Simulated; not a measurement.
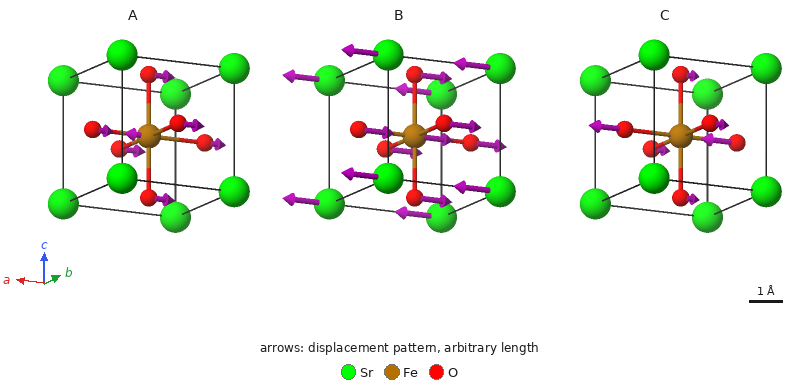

Three optical modes of a crystal of SrFeO3 (a generated structure) at the zone centre, in no order (one member of each degenerate set). The purple arrows are the displacements of the atoms (eigenvector over the root of the mass), of arbitrary overall length and sign. The picture is a ball-and-stick view of the cell of the calculation, seen from a free direction. Only the shorter bonds are drawn.

Level of theory: DFT PBE, scalar-relativistic, plane waves, PAW. Settings: plane-wave cutoff 420 eV; k-point mesh 10 × 10 × 10; occupations gaussian; smearing width 0.2 eV; collinear spin.

The frequencies depend somewhat on the k-mesh and the smearing.

**Rank the modes by frequency, softest first.**

B (155 cm⁻¹), A (251 cm⁻¹), C (505 cm⁻¹). B, T₁u: The Sr sublattice moves against the O and Fe sublattices, along a; the kinetic energy is shared as Sr 54 %, Fe 24 %, O 22 %. A, T₁u: The Sr atoms hardly move; all motion is along a; it stretches short Fe–O bonds (1.92 Å); the kinetic energy is shared as O 54 %, Fe 46 %. C, T₁u: The Sr atoms stay at rest; the Fe atoms hardly move; all motion is along a; it stretches short Fe–O bonds (1.92 Å). The crystal is metallic in this run.

A run of the PBE phonon calculation behind this needed 7.3 min on one thread of Arm Neoverse V1, with a peak memory of 1.7 GiB. The command was `dft run input.yaml --threads 1 --pin off --max-ram 2560MiB --backend cpu --events-out ev --progress --plain --runs-dir out`. The host was shared, and the program was a development build.
